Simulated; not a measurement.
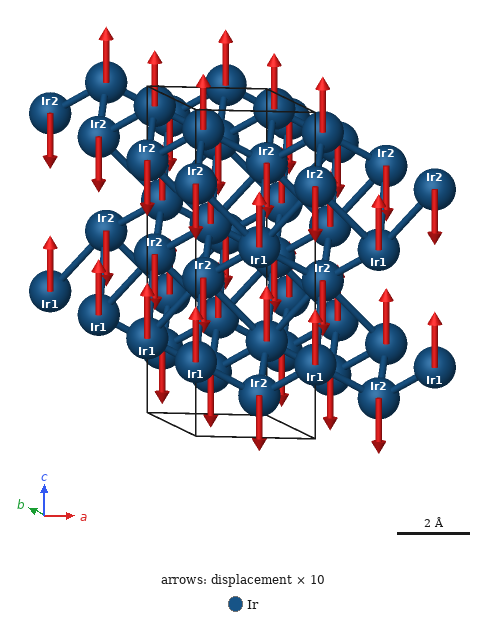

This is a relaxation of solid Ir (built on the grey arsenic (A7)_166 type) (coarse preliminary run). The starting structure is drawn; red arrows show the displacements (the part carried along by the change of the cell is left out), 10 times their true length.

A ball-and-stick model of the conventional cell (3 times the calculation's cell), repeated 2 × 3 × 1 with one cell outlined, seen slightly off an axis. Lengths and directions refer to the drawn axes.

Case: grey arsenic (A7) type (R-3m, No. 166).

All numbers below come from DFT PBE, scalar-relativistic, plane waves, PAW. Set-up: plane-wave cutoff 420 eV; k-point mesh 6 × 6 × 6; occupations gaussian; smearing width 0.1 eV; no spin polarisation; cell and atoms relaxed; force threshold 0.04 eV/Å; at most 70 steps.

### Describe the change and its energy.

Over 4 accepted moves (5 points after the start) the energy falls by 872 meV per atom. Largest force component: 6.6 eV/Å at the start, 0.025 eV/Å at the end. Pressure: 75.05 GPa at the start and 0.27 GPa at the end. The SCF was repeated once at an unchanged geometry on a basis and grid sized afresh for the cell, which shifted the energy by 1.3 meV per atom at most. The largest moves relative to the cell, 0.16 Å, are those of Ir1 and Ir2. Ir1 goes along +c. The volume changes by +13.9 %, with a = b 3.340 → 3.582 Å (+7.3 %), c 9.290 → 9.198 Å (−1.0 %). Some distances before and after: Ir1–Ir2 2.236 → 2.518 Å, Ir1–Ir2 (another image) 2.754 → 2.633 Å. Bond angles that change, for instance: Ir2–Ir1–Ir2 164.8° → 176.6°, Ir2–Ir1–Ir2 74.7° → 85.7°, Ir2–Ir1–Ir2 96.7° → 90.7°. The space group stays R-3m (No. 166). The run took of the order of 11 core-seconds on a shared host.
